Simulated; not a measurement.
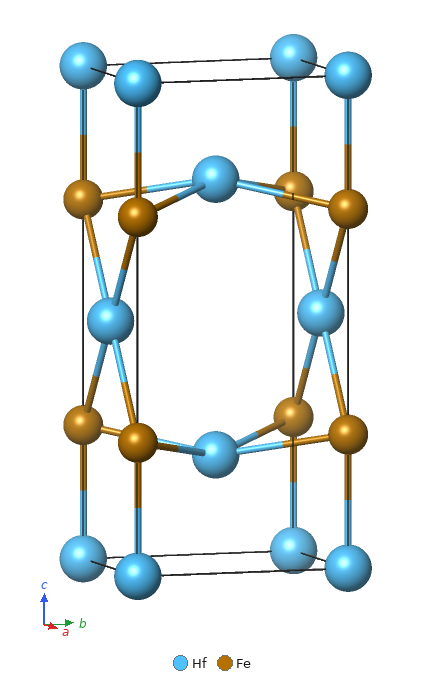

The crystal in a ball-and-stick representation, seen slightly off an axis. The box is the conventional unit cell; atoms on or close to its faces, edges and corners are drawn wherever they repeat. Cell: a = 3.10 Å, b = 4.13 Å, c = 9.21 Å, α = 90.00°, β = 90.00°, γ = 90.00°.

The starting point was a random cell made by a generator, so it need not be a real form of the compound. Earlier steps of the study, as a rule a relaxation of our own, may have changed the cell and positions, so they can lie some per cent off the listed ones. It was run through an electronic-structure code as a DFT input.

Describe the crystal.

Answer. Chemical formula Hf₂Fe. The structure has Pmmm (No. 47) symmetry and a primitive orthorhombic lattice. With Z = 2, the cell contains 4 Hf, 2 Fe. Around each Fe lie seven Hf at about 2.5 to 2.6 Å. Hf takes three kinds of site: 1a with two Fe in a linear arrangement at about 2.5 Å; 1d with four Fe at about 2.6 Å; 2t with four Fe at about 2.6 Å. Some metal-metal contacts may not be counted. The bonds build a three-dimensional framework.

Method used: unnamed code, DFT PBE, scalar-relativistic, plane waves, PAW. It ran with plane-wave cutoff 420 eV, k-grid 12×10×4, Gaussian smearing of 0.1 eV, no spin polarisation (a spin-restricted run, not always the ground state).

Is it conducting or gapped at this level?

Answer. No gap: in this calculation bands cross the Fermi level.

How are the electrons shared out in a Bader analysis?

Answer. Hf +0.48 to +0.92 e; Fe -1.61 e.

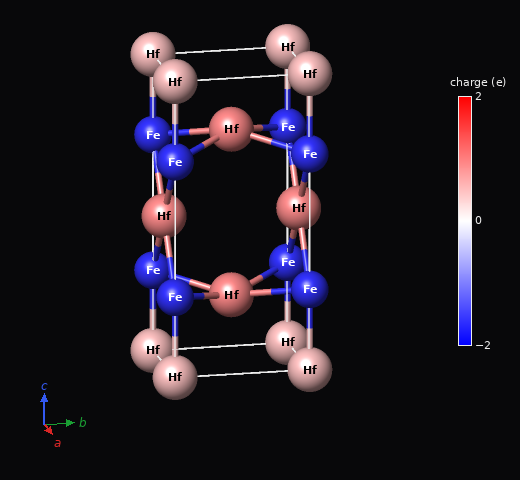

The atoms coloured by those charges. The run's cell of 6 atoms is drawn.

Has the structure come to rest?

Answer. Yes. All forces vanish to within 0.01 eV/Å. The pressure is 0.0 GPa, close to zero.

Cost: the PBE single point behind this (6 atoms in its input) took 1.7 min of wall time on one thread of AMD EPYC 9R45 (Zen 5), with a peak memory of 1.4 GiB. The command was `dft run input.yaml --threads 1 --pin off --max-ram 2560MiB --backend cpu --events-out ev --progress --plain --runs-dir out`. The host was shared with other jobs. The program was a development build.
